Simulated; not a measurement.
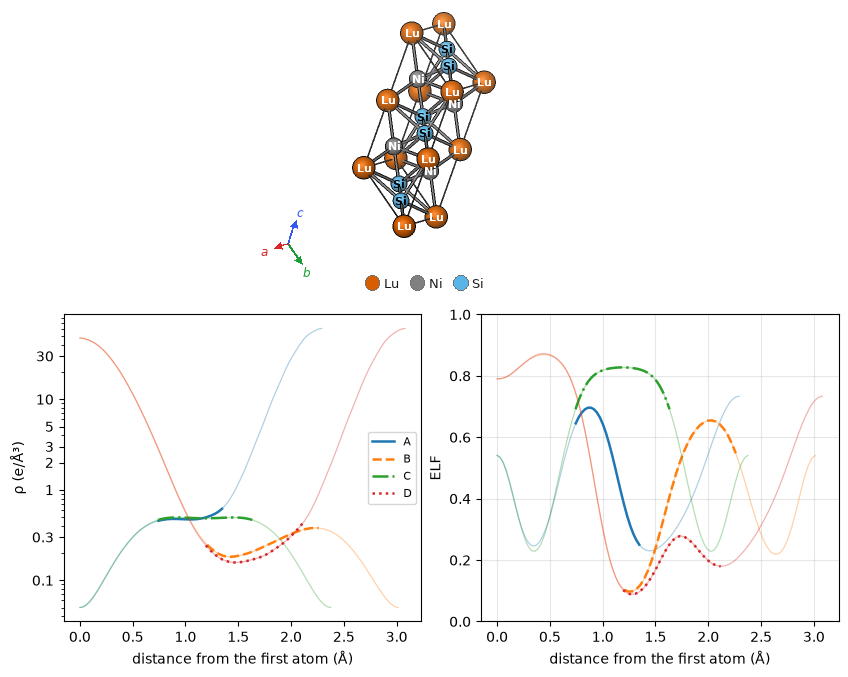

The picture shows: LuSi$_{2}$Ni$_{2}$. Valence charge density (pseudo) and electron localisation function along straight lines between neighbouring atoms. Thin, pale parts lie inside the atomic spheres. The structure is drawn too.

Space group I4/mmm (the run itself found Cmme); started from the ThCr2Si2 prototype; the program warned that a starting moment wasn't kept; spin-polarised, but the moments vanished.

All numbers below come from DFT PBE, scalar-relativistic, plane waves, PAW.

Core electrons are frozen (PAW), and the valence fields are smoothed inside the atomic spheres.

**Which curve belongs to which contact (Lu–Ni, Lu–Si, Si–Ni and Si–Si)? The first atom named is at distance zero.**

Curve A: Si–Ni (2.29 Å): the density is about 0.48 e/Å³ at the midpoint; the ELF peaks at about 0.70 in the valence shell of Si, 0.9 Å from its nucleus, and is about 0.45 at the midpoint. Curve B: Lu–Si (3.01 Å): the density is about 0.19 e/Å³ at the midpoint; the ELF peaks at about 0.65 in the valence shell of Si, 1.0 Å from its nucleus, and is about 0.25 at the midpoint. Curve C: Si–Si (2.38 Å): ρ at the midpoint is about 0.48 e/Å³; the ELF peaks at about 0.85 between the atoms. Curve D: Lu–Ni (3.08 Å): the density is about 0.16 e/Å³ at the midpoint; the ELF is about 0.20 at the midpoint; no shared electron pair shows on this line.

Timing: the PBE single point behind this (10 atoms in its input) took 4.7 min of wall time on 4 threads of Arm Neoverse V1, with a peak memory of 2.5 GiB. The command was `dft run input.yaml --threads 4 --pin off --max-ram 8192MiB --backend cpu --events-out ev --progress --plain --runs-dir out`. The host was shared with other jobs. The program was a development build.
